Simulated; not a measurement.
## Electronic structure of Zn$_{3}$CdS$_{4}$ in real space

```
Zn Cd S
1.0
     5.45470    0.00000    0.00000
     0.00000    5.45470    0.00000
     0.00000    0.00000   10.86166
Zn Cd S
6 2 8
Direct
  0.00000 0.50000 0.25000
  0.50000 0.00000 0.75000
  0.00000 0.00000 0.50000
  0.50000 0.50000 0.00000
  0.50000 0.00000 0.25000
  0.00000 0.50000 0.75000
  0.00000 0.00000 0.00000
  0.50000 0.50000 0.50000
  0.26488 0.73512 0.13148
  0.76488 0.23512 0.63148
  0.23512 0.23512 0.36852
  0.73512 0.73512 0.86852
  0.73512 0.26488 0.13148
  0.23512 0.76488 0.63148
  0.26488 0.26488 0.86852
  0.76488 0.76488 0.36852
```

Space group I-42m; a structure generated by program, which may or may not match a known phase; changed on purpose from its base cell (volume × 0.94, shape and atoms relaxed); computed pressure about 5 GPa in this cell.

Method: DFT PBE, scalar-relativistic, plane waves, PAW.

The density is the valence pseudo-density of a PAW calculation; it isn't the true density close to the nuclei.

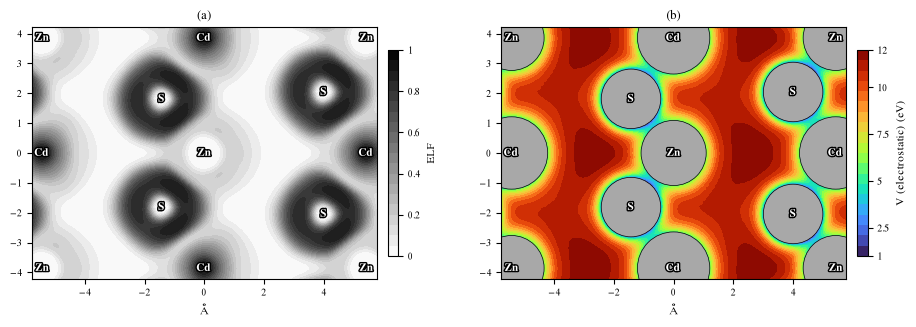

Figure 1. (a) electron localisation function; (b) electrostatic potential (local pseudopotential plus Hartree) felt by an electron on the (11̄0) plane of the conventional cell. Grey discs cover the atomic cores in the potential map.

Q: What do the fields say about this system?

A: The plane passes through Zn, Cd and S nuclei.
Zn–S (2.31 Å): the ELF peaks at about 0.90 in the valence shell of S, 0.8 Å from its nucleus, and is about 0.55 at the midpoint.
Cd–S (2.49 Å): the ELF peaks at about 0.90 in the valence shell of S, 0.8 Å from its nucleus, and is about 0.35 at the midpoint.
The features right at Cd lie inside the PAW spheres, where the map follows smoothed inner orbitals and isn't to be read closely.
Outside the cores the potential energy rises away from the atoms and is highest about 2.1 Å from the nearest atoms; its zero is arbitrary.

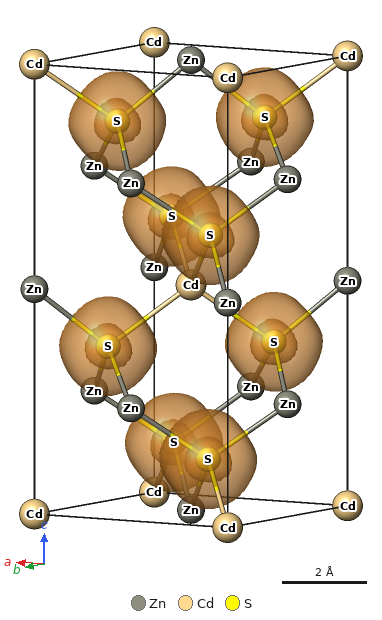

Figure 2. Isosurface of the electron localisation function at 0.7 (orange), seen at an oblique angle. Core shells and regions of very low density are left out. Sticks mark near contacts.

Q: Identify the bonds, lone pairs and shells in this picture.

A: The surface consists of eight regions wrapped around S (the valence shell of each), counted in one cell of 16 atoms. Regions shared between cells count once.

Q: Does the calculation give a band gap?

A: It is gapped, with a Kohn–Sham gap of 1.9 eV on the k-point mesh (the band edges may lie off the mesh, which would make the gap smaller).

Time and hardware: the PBE fixed-volume relaxation behind this (8 atoms in its input) took 26 s of wall time on 4 threads of Intel Xeon Platinum 8375C (Ice Lake), with a peak memory of 0.8 GiB. Launch command: `dft run input.yaml --threads 4 --pin off --max-ram 8192MiB --backend cpu --events-out ev --progress --plain --runs-dir out`. The host was shared, and the program was a development build.
